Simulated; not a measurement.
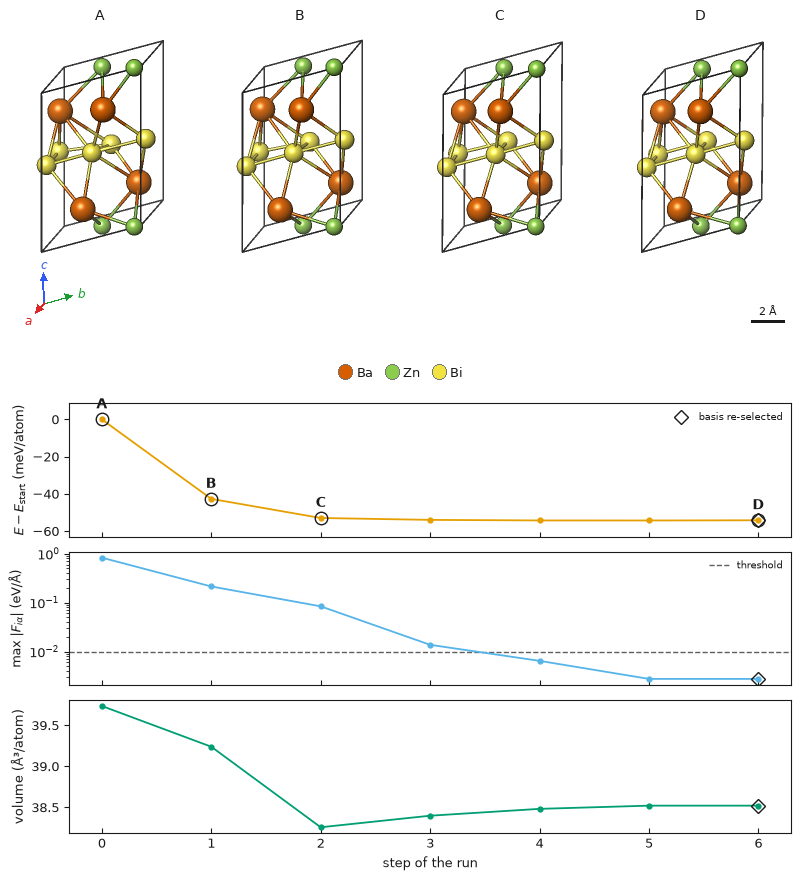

Frames of a relaxation of solid Ba2ZnBi2 (built on the Bi2SeO2-139 type type), marked on the history of the run. A ball-and-stick model of the cell of the calculation, reduced to other axes, seen slightly off an axis. Lengths and directions refer to the drawn axes.

Case: shaken.

Level of theory: DFT, PBEsol, plane waves, PAW. Set-up: plane-wave cutoff 420 eV; k-point mesh 4 × 4 × 4; occupations fermi dirac; smearing width 0.05 eV; no spin polarisation; cell and atoms relaxed; force threshold 0.01 eV/Å; at most 120 steps.

What happens along the run?

A Bi atom moves most relative to the cell: 0.35 Å roughly along [0 −1 1]. By element the largest moves are Bi 0.35 Å, Zn 0.34 Å, Ba 0.21 Å. The drawn cell changes as follows: a 6.425 → 6.416 Å (−0.1 %), b 6.499 → 6.416 Å (−1.3 %), c 10.007 → 9.892 Å (−1.1 %), α 72.0° → 71.1°, β 89.9° → 90.0°; the volume changes by −3.1 %. Near-neighbour distances that change, for instance: Ba–Bi 4.112 → 3.570 Å, Ba–Zn 4.283 → 3.749 Å, Ba–Zn 4.162 → 3.748 Å, Ba–Zn 3.340 → 3.733 Å. Within 0.06 Å the space group is P1 at the start and I4/mmm at the end; at a tighter tolerance it can be lower. The energy falls by 54.1 meV per atom in 5 accepted moves (6 points after the start). The largest force component goes from 0.83 to 0.0027 eV/Å. Pressure: −0.01 GPa at the start and 0.00 GPa at the end. At 1 point the geometry stayed and the basis and grid were re-selected for the new cell (energy shift of 0.1 meV per atom at most each time). The run took 5.8 min on 2 threads of Arm Neoverse V2, on a shared host, peak memory 1.1 GiB. Energy changes below include the shifts from bases selected anew. From step 0 to 1: a Ba atom moves most (0.19 Å), volume −1.2 %, energy −42.7 meV per atom. From step 1 to 2: a Zn atom moves most (0.19 Å), volume −2.5 %, energy −10.3 meV per atom. From step 2 to 6: a Zn atom moves most (0.16 Å), volume +0.7 %, energy −1.2 meV per atom.

```csv
step,"E − E(0), meV/atom","largest force component, eV/Å","pressure, GPa","volume, Å³/atom",note
0,0.00,0.8298,-0.01,39.736,
1,-42.66,0.2136,-0.52,39.239,
2,-52.91,0.0839,0.20,38.258,
3,-53.93,0.0137,0.07,38.399,
4,-54.23,0.0064,0.01,38.482,
5,-54.25,0.0028,0.00,38.521,
6,-54.14,0.0027,0.00,38.521,"same geometry, new basis"
```
